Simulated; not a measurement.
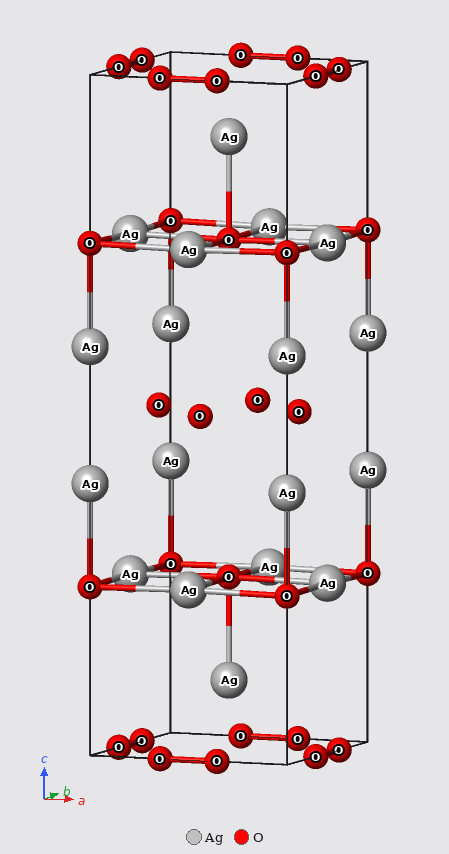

Figure: ball-and-stick view slightly off an axis. The lines enclose the conventional unit cell; boundary atoms appear with their images.

Ag2O3, space group I4/mmm (No. 139), a = 4.48 Å, b = 4.48 Å, c = 14.43 Å, α = 90.00°, β = 90.00°, γ = 90.00°.

Results below were computed with an electronic-structure code, DFT, r2SCAN+rVV10, plane waves, PAW; the settings were a 500 eV plane-wave basis, k-points about 0.20 Å⁻¹ apart, Fermi-Dirac smearing of 0.03 eV, no spin polarisation.

### What does the calculation say: metal or gapped?

A metal: bands cross the Fermi level.

### State the hydrostatic pressure.

The computed pressure is 0.0 GPa, close to zero.

The structure was taken from a structure type filled with these elements by a generator (whether the compound takes this form wasn't checked). Earlier steps of the study may have refined or changed the cell and positions. An electronic-structure calculation with the program was run on it.

Timing: the r2SCAN+rVV10 single point behind this (10 atoms in its input) needed 45 s (wall time) on 4 threads of Arm Neoverse V1, with a peak memory of 1.5 GiB. The host was shared with other jobs. The program was a development build.
